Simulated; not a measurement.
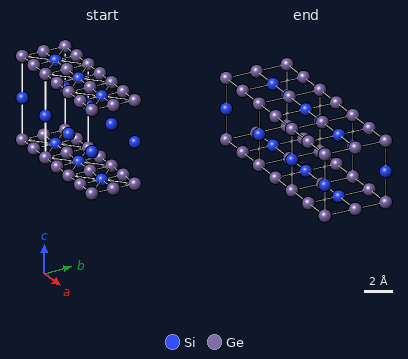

The structure of a crystal of Si₂Ge₃ (a generated structure, set up in P4/mmm) (coarse preliminary run) before (left) and after (right) a relaxation, at one scale.

The picture is a ball-and-stick view of the cell of the calculation, repeated 3 × 1 × 1 with one cell outlined, seen from a free direction.

All numbers below come from DFT PBE, scalar-relativistic, plane waves, PAW. (plane-wave cutoff 420 eV; k-point mesh 6 × 6 × 4; occupations gaussian; smearing width 0.1 eV; no spin polarisation; cell and atoms relaxed; force threshold 0.04 eV/Å; at most 70 steps)

Q: Describe what moved and what it gained.

A: The atoms keep their places relative to the cell (all moves are under 0.005 Å). Cell: a = b 3.595 → 5.096 Å (+41.8 %), c 6.772 → 4.985 Å (−26.4 %). Volume +47.9 %. Near-neighbour distances that change, for instance: Ge–Si 2.542 → 3.603 Å, Ge–Si 3.386 → 2.492 Å, Ge–Si 1.797 → 2.548 Å, Ge–Ge 1.797 → 2.548 Å. New near contacts form: Ge–Si (3.39 → 2.49 Å). The space group stays P4/mmm (No. 123). After 14 accepted moves (16 points after the start) the energy has fallen by 38.231 eV per cell of the calculation. All forces vanish by symmetry, so only the cell relaxes. The pressure goes from 176.98 to 0.23 GPa. The SCF was repeated twice at an unchanged geometry on a basis and grid sized afresh for the cell, which shifted the energy by 1.317 eV per cell of the calculation at most. The run took 93 s on 1 thread of Arm Neoverse V2, with other jobs on the host, peak memory 0.41 GiB.
